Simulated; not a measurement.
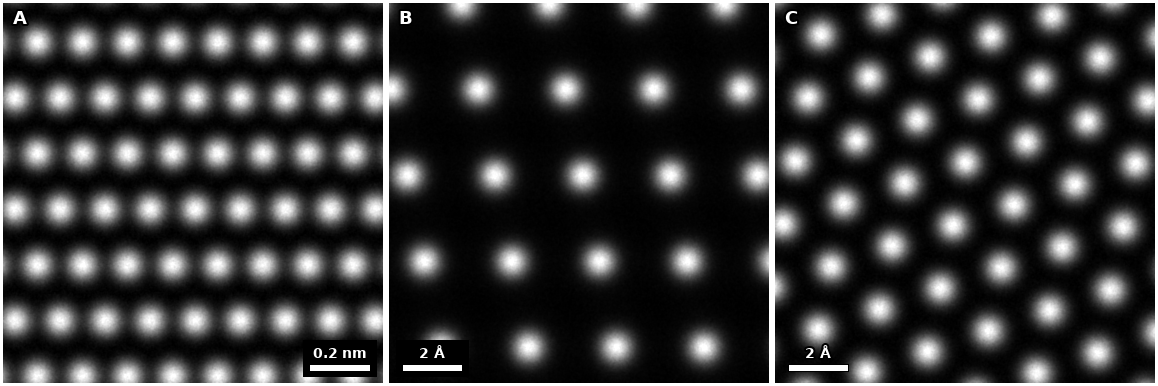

Three views of In (R-3m, No. 166) along different zone axes. Simulated incoherent Z contrast: every atom adds Z^1.8 spread by a probe of 0.84 Å full width; channelling and multiple scattering are left out. The probe carries 25 % of its weight in a tail 2.5 times as wide. Shot noise was added. Atomic positions: coordinates from a relaxation with DFT r2SCAN, scalar-relativistic, plane waves, PAW; the starting structure was generated, so it need not be a known form of this composition.

```cif
data_structure
_symmetry_space_group_name_H-M 'P 1'
_symmetry_Int_Tables_number 1
_cell_length_a 3.8106
_cell_length_b 3.8106
_cell_length_c 6.4882
_cell_angle_alpha 90.000
_cell_angle_beta 90.000
_cell_angle_gamma 120.000
_cell_volume 81.59
loop_
_atom_site_label
_atom_site_type_symbol
_atom_site_fract_x
_atom_site_fract_y
_atom_site_fract_z
_atom_site_occupancy
In1 In 0.33333 0.66667 0.16667 1
In2 In 0.00000 0.00000 0.50000 1
In3 In 0.66667 0.33333 0.83333 1
```

Match the panels to the zone axes [001], [121] and [211].

Answer. A is [121]: projected cell 1.54 × 2.06 Å, 112°, plane group c2mm. B is [211]: projected cell 3.00 × 3.00 Å, 101°, plane group c2mm. C is [001]: projected cell 2.20 × 2.20 Å, 120°, plane group p6mm.

The r2SCAN cell relaxation behind this took 88 s of wall time on one thread (processor not recorded). The program was a development build.
